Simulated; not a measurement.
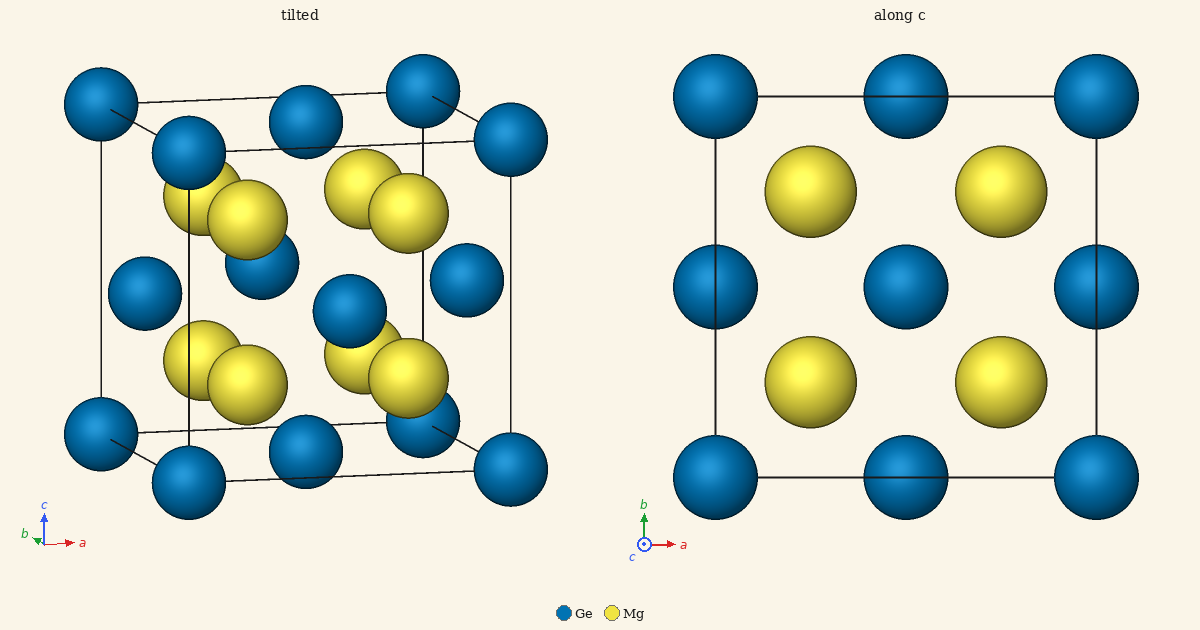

Crystal structure, spheres-only style, seen slightly off an axis and along the c axis. The edges of the conventional unit cell are marked.

Mg2Ge, antifluorite, space group Fm-3m (No. 225), a = 6.366 Å, b = 6.366 Å, c = 6.366 Å, α = 90.00°, β = 90.00°, γ = 90.00°. It derives from a structure type filled with these elements by a generator (whether the compound takes this form wasn't checked). Earlier steps of the study may have refined or changed the cell and positions. It was run through an electronic-structure code as a DFT input.

This one geometry was computed with an electronic-structure code (DFT, plane waves, PAW) at four levels of theory: PBE, r2SCAN, HSE06 and PBE with spin-orbit coupling. It was relaxed beforehand with r2SCAN.

How does the band gap change with the level of theory?

Answer. PBE with spin-orbit coupling: a gap of 0.08 eV, indirect; PBE: a gap of 0.14 eV, indirect; r2SCAN: a gap of 0.44 eV, indirect; HSE06: a gap of 0.51 eV, indirect.

Collect the results in a table.

Answer.
| level | cutoff (eV) | k-mesh of the run's cell | gap (eV) | pressure (GPa) |
| --- | --- | --- | --- | --- |
| PBE | 420 | 8×8×8 | 0.14 | 1.3 |
| r2SCAN | 500 | 8×8×8 | 0.44 | 0.0 |
| HSE06 | 420 | 6×6×6 | 0.51 | 0.4 |
| PBE with spin-orbit coupling | 420 | 8×8×8 | 0.08 | 1.3 |

Gaps are taken on the k-mesh, the band path or extra points of each run.

Run times: 4 timed runs behind this (inputs of 3 atoms) took 2.2 to 74 s of wall time each, on 2 threads of AMD EPYC 7R13 (Zen 3). For example: PBE band structure, 2.2 s; r2SCAN single point, 4.1 s; HSE06 single point, 74 s. Each time covers all that its run computed. The hosts were shared, and the program was a development build.
